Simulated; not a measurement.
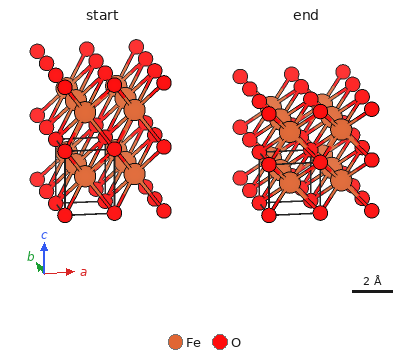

The structure of a crystal of FeO (built on the CuAu (L1_0)_123 type) (coarse preliminary run) before (left) and after (right) a relaxation, at one scale.

Style: ball-and-stick. Shown: the cell of the calculation, repeated 2 × 3 × 2 with one cell outlined, slightly off an axis.

Case: CuAu (L1_0) type (P4/mmm, No. 123).

Computed with an electronic-structure code, DFT PBE, scalar-relativistic, plane waves, PAW. (plane-wave cutoff 420 eV; k-point mesh 6 × 6 × 6; occupations gaussian; smearing width 0.1 eV; collinear spin; cell and atoms relaxed; force threshold 0.04 eV/Å; at most 70 steps)

What changed between the two?

Answer. Over 5 accepted moves (6 points after the start) the energy falls by 1.070 eV per cell of the calculation. All forces vanish by symmetry, so only the cell relaxes. The pressure goes from −15.78 to 0.03 GPa. At 1 point the geometry stayed and the basis and grid were re-selected for the new cell (energy shift of 0.6 meV per cell of the calculation at most each time). The atoms keep their places relative to the cell (all moves are under 0.005 Å). Cell: a = b 2.551 → 2.648 Å (+3.8 %), c 3.344 → 2.651 Å (−20.7 %). Volume −14.6 %. Among the contacts that change: Fe–O 2.459 → 2.294 Å, Fe–Fe 2.551 → 2.648 Å. The space group (tolerance 0.01 Å) goes from P4/mmm (No. 123) to Pm-3m (No. 221). The run took 21 s on 1 thread of Arm Neoverse V1, with other jobs on the host, peak memory 0.29 GiB.

Limits of the set-up: the k-point mesh may be coarse for a cell with partly filled bands.
